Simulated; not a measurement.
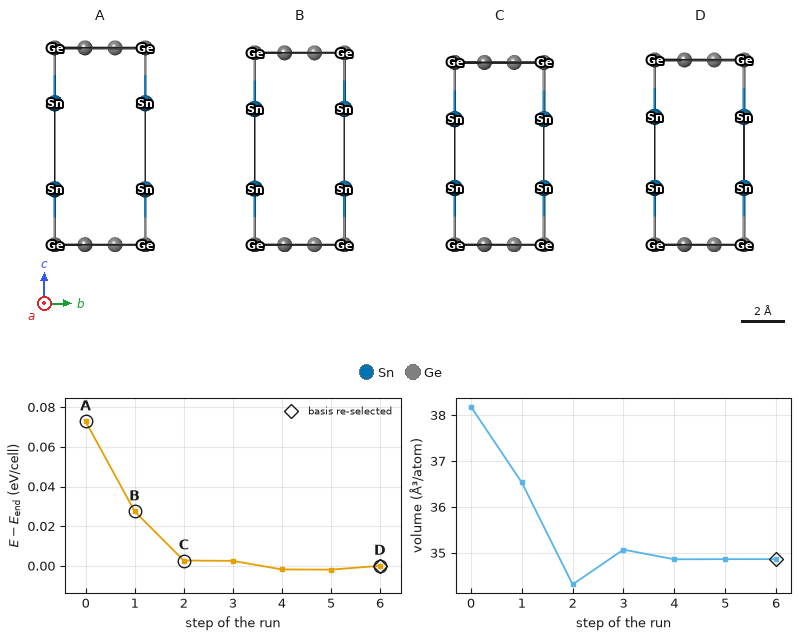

Frames of a relaxation of a crystal of Sn₂Ge₃ (a generated structure, set up in P6/mmm), marked on the history of the run. A ball-and-stick model of the cell of the calculation, seen along the a axis.

Theory: DFT PBE, scalar-relativistic, plane waves, PAW. Set-up: plane-wave cutoff 420 eV; k-point mesh 12 × 12 × 4; occupations gaussian; smearing width 0.1 eV; no spin polarisation; cell and atoms relaxed; force threshold 0.01 eV/Å; at most 80 steps.

**What happens along the run?**

After 5 accepted moves (6 points after the start) the energy has fallen by 72.8 meV per cell of the calculation. Largest force component: 0.24 eV/Å at the start, 0.00066 eV/Å at the end. Pressure: −0.31 GPa at the start and 0.00 GPa at the end. At 1 point the geometry stayed and the basis and grid were re-selected for the new cell (energy shift of 1.9 meV per cell of the calculation at most each time). The largest moves relative to the cell, 0.23 Å, are those of Sn atoms. Ge stays in place. The volume changes by −8.7 %, with a = b 4.892 → 4.825 Å (−1.4 %), c 9.211 → 8.647 Å (−6.1 %). Some distances before and after: Ge–Sn 2.592 → 2.660 Å, Ge–Ge 2.824 → 2.786 Å. The space group stays P6/mmm (No. 191). Cost: 3.4 min on 1 thread of Arm Neoverse V1 (shared host), peak memory 0.64 GiB. Energy changes below include the shifts from bases selected anew. From step 0 to 1: Sn atoms move most (0.10 Å), volume −4.3 %, energy −45.4 meV per cell of the calculation. From step 1 to 2: Sn atoms move most (0.16 Å), volume −6.1 %, energy −24.7 meV per cell of the calculation. From step 2 to 6: Sn atoms move most (0.03 Å), volume +1.6 %, energy −2.7 meV per cell of the calculation.
